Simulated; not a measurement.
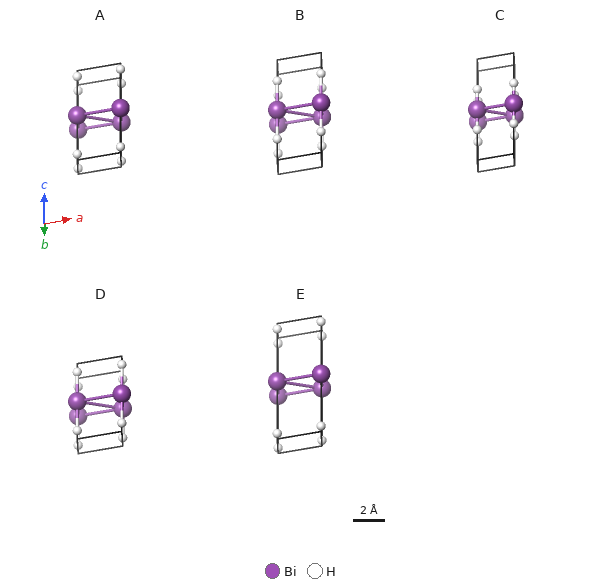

5 geometries from one relaxation of a crystal of BiH$_{2}$ (a generated structure, set up in P6/mmm) (coarse preliminary run), in shuffled order. A ball-and-stick model of the cell of the calculation, seen from a free direction.

Computed with an electronic-structure code, DFT PBE, scalar-relativistic, plane waves, PAW. Settings: plane-wave cutoff 420 eV; k-point mesh 6 × 6 × 4; occupations gaussian; smearing width 0.1 eV; no spin polarisation; cell and atoms relaxed; force threshold 0.04 eV/Å; at most 70 steps.

Q: Put them in the order of the run, from the start to the converged end.

A: C, B, D, A, E. They are steps 0, 6, 11, 16, 27, at +3019 meV per atom, +741 meV per atom, +322 meV per atom, +57.6 meV per atom relative to the last. After 25 accepted moves (27 points after the start) the energy has fallen by 3019 meV per atom. The largest force component goes from 12 to 0.032 eV/Å. The pressure goes from 77.26 to 0.03 GPa. At 2 points the geometry stayed and the basis and grid were re-selected for the new cell (energy shift of 22.2 meV per atom at most each time). The largest moves relative to the cell, 1.99 Å, are those of H atoms. Bi stays in place. Cell: a = b 2.788 → 3.349 Å (+20.1 %), c 6.882 → 7.876 Å (+14.4 %). Volume +65.1 %. Near-neighbour distances that change, for instance: H–H 4.129 → 0.751 Å, Bi–H 1.376 → 3.562 Å, Bi–Bi 2.788 → 3.349 Å. New near contacts form: H–H (4.13 → 0.75 Å). Near contacts open: Bi–H (1.38 → 3.56 Å). The space group stays P6/mmm (No. 191).

Limits of the set-up: the k-point mesh may be coarse for a cell with partly filled bands.

Time and hardware: the PBE cell relaxation behind this (3 atoms in its input) needed 16 s of wall time on one thread of AMD EPYC 9R14 (Zen 4), with a peak memory of 0.39 GiB. The command was `dft run input.yaml --threads 1 --pin off --max-ram 2048MiB --backend cpu --events-out ev --progress --plain --runs-dir out`. The host was shared, so the time is rough. The program was a development build.
